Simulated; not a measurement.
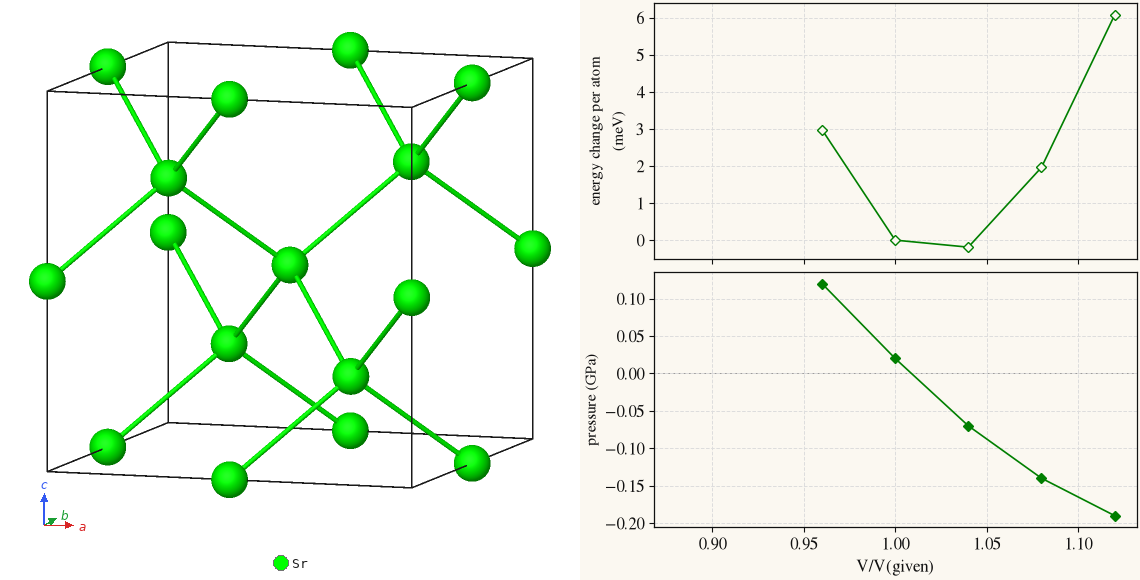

The plot gives the computed energy change per atom and pressure against V/V(given) for Sr, space group Fd-3m (No. 227). The conventional cell is drawn beside the plot.

Cell as given: a = 6.973 Å, b = 6.973 Å, c = 6.973 Å, α = 60.00°, β = 60.00°, γ = 60.00°; 2 atoms.

Calculation: plane-wave DFT, scalar-relativistic PAW made under PBE with cores redone for the functional, no dispersion; the given relaxed cell is scaled uniformly, energy at zero smearing counts from the unscaled cell, pressure at the given Fermi-Dirac smearing is positive in compression. Level: RPBE, no spin polarisation.

- wave cutoff: 420 eV
- smearing width: 0.1 eV
- k mesh: 6×6×6

V(given) is 119.87 Å³/atom.

The points at V/V(given) 0.88 and 0.92 are left out of the plot. What values does the calculation give there?

| V/V(given) | energy change per atom (meV) | pressure (GPa) |
| --- | --- | --- |
| 0.88 | 19.44 | 0.38 |
| 0.92 | 9.28 | 0.24 |

Run times: 7 timed runs behind this (RPBE equation of state; inputs of 2 atoms) took 1 to 2.4 s of wall time each (median 1.6 s), on 2 threads of Arm Neoverse V2. The hosts were shared with other jobs. The program was a development build.
